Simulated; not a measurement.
**Single-point calculation, with input and output: WSe (part 2 of 2)**

Continued. System: WSe (Fm-3m, 2 atoms in the cell). Method: DFT r2SCAN+U, scalar-relativistic, plane waves, PAW, Ueff = 6.2 eV on W d; cutoff 500 eV, 12×12×12 k-mesh, Gaussian smearing of 0.1 eV, collinear spins. The structure was built on a prototype by a generator; it need not be a known phase. The run did not end well. It belongs to a series of runs on one base structure; here: volume fm: 0.8 V/V0.

Geometry of the input (Å; fractional positions):
```
0.0000  2.6485  2.6485
2.6485  0.0000  2.6485
2.6485  2.6485  0.0000
W  0.0000  0.0000  0.0000
Se 0.5000  0.5000  0.5000
```

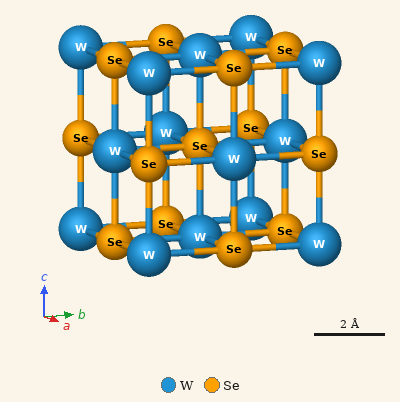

The input geometry (ball-and-stick view of the cell 4 times as large as that of the calculation, set on its symmetry axes, seen slightly off an axis). An atom can appear more than once, as a periodic image.

The program's output, continued
```
SCF iter   1: F=—  HF=-15868.744860 eV  |F-HF|=—  |Δ(HF+E_count)|=         —  Δρ=3.04e-2 (↑3.04e-2 ↓1.34e-3)  dr2=2.31e-1  dr2_τ=9.04e-3  dr2_m=7.96e-2  M=3.912 μB ∫|m|=3.980 μB  ethr=3.33e-6  ⟨swp⟩=1.1  Hψ=49157  notcnv=0
preconditioner: auto → Kerker (q_TF=auto, 2.633 Å⁻¹)  [metal: Δε(μ)=0.016 eV  Ē_g=11.871 eV  σ=0.100 eV  W_gap=0.09  n_scr=14 (ndim 8)  ℏωp=21.1 eV  f_vac=0.000  D(μ)=0.43/eV (n_scr^D=0)]
spin=Collinear: Kerker preconditioning applied to the charge; magnetization (m = ρ↑ − ρ↓) channel mixes plain (no charge-response kernel on spin).
SCF iter   2: F=—  HF=-15869.448537 eV  |F-HF|=—  |Δ(HF+E_count)|=         —  Δρ=5.87e-3 (↑5.87e-3 ↓9.48e-4)  dr2=1.33e-2  dr2_τ=6.27e-4  dr2_m=2.20e-3  M=3.999 μB ∫|m|=4.205 μB  ethr=3.33e-6  ⟨swp⟩=1.0  Hψ=35502  notcnv=0
SCF iter   3: F=—  HF=-15869.485026 eV  |F-HF|=—  |Δ(HF+E_count)|=   3.65e-2  Δρ=8.11e-4 (↑8.11e-4 ↓4.60e-4)  dr2=5.95e-4  dr2_τ=1.39e-5  dr2_m=2.98e-5  M=4.000 μB ∫|m|=4.252 μB  ethr=3.33e-6  ⟨swp⟩=1.0  Hψ=20642  notcnv=0
SCF iter   4: F=—  HF=-15869.485105 eV  |F-HF|=—  |Δ(HF+E_count)|=   7.86e-5  Δρ=2.18e-5 (↑2.18e-5 ↓9.40e-6)  dr2=8.69e-8  dr2_τ=8.53e-9  dr2_m=5.78e-8  M=4.000 μB ∫|m|=4.248 μB  ethr=3.33e-10  ⟨swp⟩=3.0  Hψ=21973  notcnv=0
SCF iter   5: F=-15869.485106 eV  HF=-15869.485106 eV  |F-HF|=7.86e-10  |Δ(HF+E_count)|=   1.42e-6  Δρ=4.43e-6 (↑4.43e-6 ↓1.77e-6)  dr2=6.01e-9  dr2_τ=4.99e-10  dr2_m=2.08e-9  M=4.000 μB ∫|m|=4.248 μB  ethr=2.90e-10  ⟨swp⟩=1.0  Hψ=19488  notcnv=0
SCF iter   6: F=-15869.485106 eV  HF=-15869.485106 eV  |F-HF|=7.24e-10  |Δ(HF+E_count)|=  4.37e-11  Δρ=4.45e-6 (↑4.45e-6 ↓1.78e-6)  dr2=6.10e-9  dr2_τ=5.02e-10  dr2_m=2.10e-9  M=4.000 μB ∫|m|=4.248 μB  ethr=2.00e-11  ⟨swp⟩=1.0  Hψ=22183  notcnv=0
SCF 2 converged in 6 iterations: F = -15869.485106 eV  dr2 = 6.10e-9
SCF iter   1: F=—  HF=-15868.759604 eV  |F-HF|=—  |Δ(HF+E_count)|=         —  Δρ=3.10e-2 (↑3.10e-2 ↓1.39e-3)  dr2=2.46e-1  dr2_τ=9.30e-3  dr2_m=8.25e-2  M=3.909 μB ∫|m|=3.981 μB  ethr=3.33e-6  ⟨swp⟩=1.1  Hψ=49200  notcnv=0
preconditioner: auto → Kerker (q_TF=auto, 2.633 Å⁻¹)  [metal: Δε(μ)=0.022 eV  Ē_g=11.876 eV  σ=0.100 eV  W_gap=0.12  n_scr=14 (ndim 8)  ℏωp=21.1 eV  f_vac=0.000  D(μ)=0.56/eV (n_scr^D=0)]
spin=Collinear: Kerker preconditioning applied to the charge; magnetization (m = ρ↑ − ρ↓) channel mixes plain (no charge-response kernel on spin).
SCF iter   2: F=—  HF=-15869.457892 eV  |F-HF|=—  |Δ(HF+E_count)|=         —  Δρ=4.87e-3 (↑4.87e-3 ↓8.30e-4)  dr2=7.69e-3  dr2_τ=4.58e-4  dr2_m=1.77e-3  M=3.999 μB ∫|m|=4.210 μB  ethr=3.33e-6  ⟨swp⟩=1.0  Hψ=35514  notcnv=0
SCF iter   3: F=—  HF=-15869.485033 eV  |F-HF|=—  |Δ(HF+E_count)|=   2.71e-2  Δρ=3.59e-4 (↑3.59e-4 ↓8.05e-5)  dr2=6.77e-5  dr2_τ=4.28e-6  dr2_m=9.82e-6  M=4.000 μB ∫|m|=4.248 μB  ethr=3.33e-6  ⟨swp⟩=1.0  Hψ=16865  notcnv=0
SCF iter   4: F=—  HF=-15869.485106 eV  |F-HF|=—  |Δ(HF+E_count)|=   7.29e-5  Δρ=1.94e-5 (↑1.94e-5 ↓4.37e-6)  dr2=1.31e-7  dr2_τ=7.53e-9  dr2_m=3.31e-8  M=4.000 μB ∫|m|=4.248 μB  ethr=2.26e-7  ⟨swp⟩=1.0  Hψ=16308  notcnv=0
SCF iter   5: F=-15869.485106 eV  HF=-15869.485106 eV  |F-HF|=1.78e-9  |Δ(HF+E_count)|=   7.62e-7  Δρ=2.88e-6 (↑2.88e-6 ↓9.41e-7)  dr2=1.21e-9  dr2_τ=8.99e-11  dr2_m=9.34e-10  M=4.000 μB ∫|m|=4.248 μB  ethr=3.33e-10  ⟨swp⟩=1.0  Hψ=19292  notcnv=0
SCF iter   6: F=-15869.485106 eV  HF=-15869.485106 eV  |F-HF|=1.82e-9  |Δ(HF+E_count)|=  4.00e-11  Δρ=2.89e-6 (↑2.89e-6 ↓9.47e-7)  dr2=1.22e-9  dr2_τ=8.94e-11  dr2_m=9.45e-10  M=4.000 μB ∫|m|=4.247 μB  ethr=4.04e-12  ⟨swp⟩=1.0  Hψ=25335  notcnv=0
SCF 3 converged in 6 iterations: F = -15869.485106 eV  dr2 = 1.22e-9
an SCF from another whole filling of 1 corrected shell (1 electron), with 32 of the crystal's symmetry operations given up (163 k-points in place of 72), reached no lower state that the run goes on to. This is no proof of a minimum. Whole fillings of corrected shells: 2 of 2 tried, 0 with no close
Initial wavefunctions: those read from a saved state, or passed on in memory by an earlier step or the calling program
iter 1 solved again at ethr=8.08e-12 eV; its pass at ethr=3.33e-6 eV (dr2=2.42e-9 eV) is discarded
SCF iter   1: F=-15869.485106 eV  HF=-15869.485106 eV  |F-HF|=1.54e-8  |Δ(HF+E_count)|=         —  Δρ=2.32e-6 (↑2.22e-6 ↓2.32e-6)  dr2=2.42e-9  dr2_τ=1.61e-10  dr2_m=1.19e-10  M=4.000 μB ∫|m|=4.247 μB  ethr=8.08e-12  ⟨swp⟩=1.0  Hψ=36211  notcnv=0
preconditioner: auto → Kerker (q_TF=auto, 2.633 Å⁻¹)  [metal: Δε(μ)=0.012 eV  Ē_g=11.775 eV  σ=0.100 eV  W_gap=0.07  n_scr=14 (ndim 8)  ℏωp=21.1 eV  f_vac=0.000  D(μ)=0.97/eV (n_scr^D=8)]
spin=Collinear: Kerker preconditioning applied to the charge; magnetization (m = ρ↑ − ρ↓) channel mixes plain (no charge-response kernel on spin).
SCF iter   2: F=-15869.485101 eV  HF=-15869.485102 eV  |F-HF|=1.20e-6  |Δ(HF+E_count)|=   4.27e-6  Δρ=7.00e-5 (↑7.00e-5 ↓2.52e-5)  dr2=3.60e-6  dr2_τ=7.07e-8  dr2_m=2.18e-7  M=4.000 μB ∫|m|=4.247 μB  ethr=3.33e-6  ⟨swp⟩=1.0  Hψ=26778  notcnv=0
SCF iter   3: F=-15869.485106 eV  HF=-15869.485107 eV  |F-HF|=8.91e-8  |Δ(HF+E_count)|=   4.29e-6  Δρ=4.41e-6 (↑4.41e-6 ↓3.72e-6)  dr2=3.49e-8  dr2_τ=4.63e-10  dr2_m=4.83e-10  M=4.000 μB ∫|m|=4.247 μB  ethr=3.33e-10  ⟨swp⟩=2.0  Hψ=17473  notcnv=0
SCF iter   4: F=-15869.485106 eV  HF=-15869.485106 eV  |F-HF|=2.04e-10  |Δ(HF+E_count)|=   3.13e-8  Δρ=5.26e-7 (↑5.26e-7 ↓4.18e-7)  dr2=1.43e-10  dr2_τ=3.43e-12  dr2_m=3.97e-11  M=4.000 μB ∫|m|=4.247 μB  ethr=3.33e-10  ⟨swp⟩=1.0  Hψ=14344  notcnv=0
this state was not tested for a lower state beside it, because the mixer in use, unlike msr1, does not test its closes by its own steps (another_mixer; see scf.mixing.algorithm and scf.lower_state_search)
SCF converged after 22 iterations
Magnetization: 4.0000 μB (17.0000 up, 13.0000 down)
Absolute magnetization: 4.2299 μB (∫|ρ↑−ρ↓|, with the PAW one-centre terms)
Spin contamination: 0.1101 ħ² per cell (⟨S²⟩ above its minimum at these occupations)
Per-site moments (μB) at R_I (Å): [(2.870994894020161, 1.09250459179125), (-0.07051111010628905, 1.09250459179125)]
Free energy (F): -15869.485106 eV
Harris-Foulkes:  -15869.485106 eV  (|F-HF|=1.54e-8)
Internal energy: -15869.480238 eV  (E = F + TS)
E sigma→0 (E₀):  -15869.482672 eV
Entropy (-TS):   -0.004868 eV (-2.434 meV/atom)
Fermi energy:    16.991675 eV
--- Per-component energies (eV) ---
  E_band       = -464.478492
  E_kinetic    = 582.441489
  E_local      = -2856.796200  (includes V_loc(G=0)·N_el)
  E_nonlocal   = -587.903269
  E_hartree    = 1344.535954
  E_xc         = -350.515644
  E_vxc        = -371.665069  (∫ρ·V_xc dr)
  E_hubbard    = 2.643846  (on-site DFT+U / exact-exchange correction)
  E_vhub       = -9.699115  (the Hubbard potential's part of the band-sum identity)
  E_paw        = -10521.149904  (= ΣΔE_a)
  E_vpaw       = 70.310756  (= ΣTr[D̂ρ^β])
  E_aug_tail   = -0.000250  (compensation charges beyond the density's cutoff)
  E_vtau       = 19.759243  (kinetic-family band-sum trace: ∫τ·v_τ [+ j·A + Jᵃ·Aᵃ] dr)
  E_ewald      = -3480.383542
  E_core_change = -2.352719  (= ΣΔE_core)
  E_smearing   = -0.004868  (= −TS)
  E_closure    = -0.000000  (closes the sum)
  Σ components = -15869.485106   (vs F -15869.485106, Δ=0.00e0)
--- Forces (eV/Å), atoms counted from 1 ---
  atom   1  W     -0.00000000     0.00000000     0.00000000
  atom   2  Se    -0.00000000     0.00000000     0.00000000
  max |Σ_I F_I| component: 5.02e-30 eV/Å
--- Stress (GPa, compression-positive) ---
       29.457954       0.000000       0.000000
        0.000000      29.457954       0.000000
        0.000000      -0.000000      29.457954
  P = ⅓ Tr σ = 29.4580 GPa (294.580 kbar)
--- Band table (eV; the first three rows and the last of 144) ---
  k-point 0 ↑: bands = ["-59.7019", "-33.0911", "-33.0911", "-33.0707", "-33.0707", "-33.0707", "-23.8078", "-23.8078", "-23.8078", "-0.2224", "10.5766", "10.5766", "10.5766", "13.0466", "13.0466", "13.9957", "13.9957", "13.9957", "17.6443", "24.4198"]
  k-point 1 ↑: bands = ["-59.7017", "-33.0911", "-33.0911", "-33.0706", "-33.0706", "-33.0706", "-23.8141", "-23.8082", "-23.8082", "-0.1251", "10.3662", "10.6040", "10.6040", "12.4140", "12.4140", "13.6055", "14.8500", "14.8500", "18.3340", "24.5826"]
  k-point 2 ↑: bands = ["-59.7016", "-33.0912", "-33.0912", "-33.0704", "-33.0703", "-33.0703", "-23.8310", "-23.8093", "-23.8093", "0.1549", "9.7038", "10.5444", "10.5444", "11.8701", "11.8701", "13.1202", "16.1778", "16.1778", "19.7010", "24.5496"]
  k-point 71 ↓: bands = ["-57.9528", "-33.0933", "-33.0925", "-33.0890", "-33.0890", "-33.0886", "-21.3037", "-21.3037", "-21.2820", "1.7841", "11.0065", "11.0065", "11.1011", "19.5610", "20.4901", "20.4901", "21.5761", "23.0409", "25.8162", "25.9877"]
Occupation matrices written to [file]
--- Löwdin populations: 2 sites ---
  site symbol       q [e]    m [muB]
     0      W     13.4735     4.1512
     1     Se     16.4191    -0.2282
  spilling = 0.003581 (of n_electrons = 30.000000)
Error: SIGTERM received: cancelled ahead of the end of the searches for a lower state and the checks behind the self-consistent cycle: the result that stood is reported, with what was made of it, and may lie above the state on which the run would have ended. A resume of [file] goes on from the state saved last, or from a result that was left at `state.next`, and makes the searches and checks that nothing else bars: give the resume the same folder of runs
Name the folder of runs with --runs-dir
```

What the run reported

| quantity | value |
| --- | --- |
| outcome | stopped at the time limit |
| space group (tolerance 0.01 Å) | Fm-3m (225) |
| electrons treated | 30 |
| free energy | −15869.4851 eV |
| Fermi energy | 16.992 eV |
| net moment of the cell | 4.00 μB |
| integrated absolute moment | 4.23 μB |
| pressure | 29.46 GPa |
| largest force (length of the vector) | under 0.001 eV/Å |
| wall time | 4.8 min |
| peak memory | 1.2 GiB |

Diagnosis

The run was cut off by its time limit, so the output is incomplete. The electronic state found may not be the lowest one. Warnings of the run: the search outside the symmetry group is no proof of a minimum; no lower state was ruled out.

Hardware used: one thread of virtual AMD Turin (Zen 5). The host was shared with other jobs. The program was a development build.
